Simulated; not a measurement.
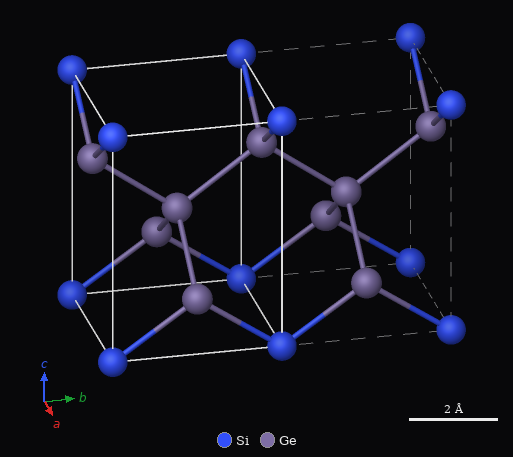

This ball-and-stick model is shown from a general direction. The conventional unit cell (solid box) is repeated to 1×2×1 cells.

SiGe3, space group P-4m2 (No. 115), a = 3.97 Å, b = 3.97 Å, c = 5.59 Å, α = 90.00°, β = 90.00°, γ = 90.00°.

Theory: difference of finished runs, DFT, PBE0, plane waves, PAW. Numerical settings: plane waves up to 420 eV.

Predict the gap.

A semiconductor at this level, with a gap of 1.54 eV.

Source of the structure: a structure type filled with these elements by a generator (whether the compound takes this form wasn't checked). Earlier steps of the study may have refined or changed the cell and positions. It was run through an electronic-structure code as a DFT input.
